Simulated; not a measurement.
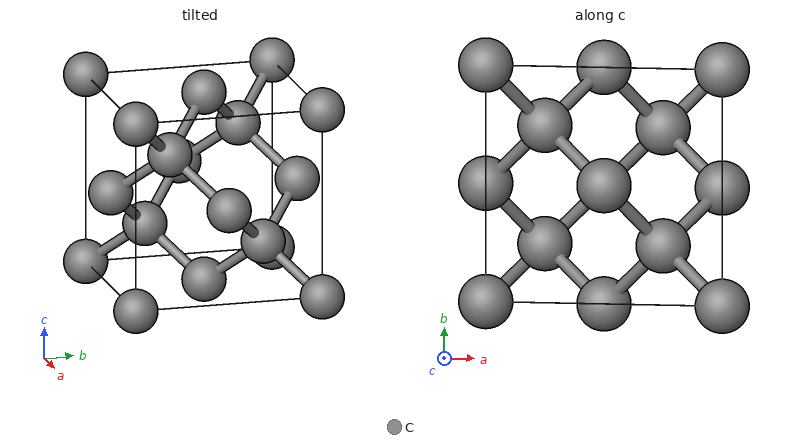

An orthographic ball-and-stick view of the structure, slightly off an axis and along the c axis. The parallelepiped is the drawn cell (a repeat of the simulation cell).

C, a = 3.560 Å, b = 3.560 Å, c = 3.560 Å, α = 90.00°, β = 90.00°, γ = 91.15°. Strictly the space group is Imma (No. 74, within 0.01 Å). It is a distorted form of a face-centred cubic structure, space group Fd-3m (No. 227) within 0.25 Å: diamond. The cell started as a structure type filled with this element by a generator (whether the element takes this form wasn't checked). The cell was then strained or its atoms displaced on purpose. A calculation with the program used it as input.

This one geometry was computed with an electronic-structure code (DFT, plane waves, PAW) at three levels of theory: r2SCAN, HSE06 and PBE. It was relaxed with r2SCAN and then strained.

Which level gives the highest pressure at this volume, and what does that say about its equilibrium volume?

Highest: PBE (4.4 GPa), which points to the largest equilibrium volume. Lowest, with the smallest volume: HSE06 (-5.6 GPa). Levels within 0.5 GPa of each other can't be told apart.

How does the band gap change with the level of theory?

PBE: a gap of 4.12 eV, indirect; r2SCAN: a gap of 4.33 eV, indirect; HSE06: a gap of 5.24 eV, indirect.

Collect the results in a table.

| level | cutoff (eV) | k-mesh of the run's cell | gap (eV) | pressure (GPa) |
| --- | --- | --- | --- | --- |
| r2SCAN | 500 | 12×12×12 | 4.33 | 0.2 |
| HSE06 | 420 | 8×8×8 | 5.24 | -5.6 |
| PBE | 420 | 12×12×12 | 4.12 | 4.4 |

Gaps are taken on the k-mesh, the band path or extra points of each run.

Wall-clock times with 2 atoms in the input: PBE single point, 2 s; r2SCAN single point, 3.8 s; HSE06 single point, 28 s. They ran on 2 threads (processor not recorded). The times give a sense of scale, and aren't a controlled comparison. The program was a development build.
